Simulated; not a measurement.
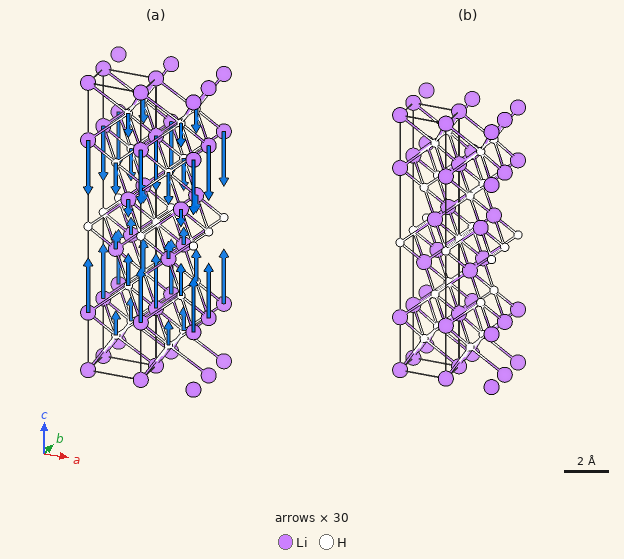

The structure of solid LiH (a generated structure, set up in P-3m1) (coarse preliminary run) before (left) and after (right) a relaxation, at one scale. The blue arrows give the displacements (the part carried along by the change of the cell is left out), 30 times their true length.

Style: ball-and-stick. Shown: the cell of the calculation, repeated 2 × 2 × 1 with one cell outlined, slightly off an axis.

Theory: DFT PBE, scalar-relativistic, plane waves, PAW. (plane-wave cutoff 420 eV; k-point mesh 6 × 6 × 2; occupations gaussian; smearing width 0.1 eV; no spin polarisation; cell and atoms relaxed; force threshold 0.04 eV/Å; at most 70 steps)

**What changed between the two?**

The energy falls by 1.277 eV per cell of the calculation in 4 accepted moves (5 points after the start). Largest force component: 0.23 eV/Å at the start, 0.024 eV/Å at the end. Pressure: −7.34 GPa at the start and −0.12 GPa at the end. The SCF was repeated once at an unchanged geometry on a basis and grid sized afresh for the cell, which shifted the energy by 8.0 meV per cell of the calculation at most. The largest moves relative to the cell, 0.086 Å, are those of Li atoms. Largest moves by element: Li 0.086 Å, H 0.051 Å. The drawn cell changes as follows: a = b 3.243 → 2.815 Å (−13.2 %), c 13.358 → 11.854 Å (−11.3 %); the volume changes by −33.1 %. Among the contacts that change: H–Li 2.300 → 1.991 Å, H–Li 2.300 → 2.035 Å, Li–Li 2.672 → 2.457 Å. The space group stays P-3m1 (No. 164). The run took 12 s on 1 thread of Arm Neoverse V1, with other jobs on the host, peak memory 0.34 GiB.
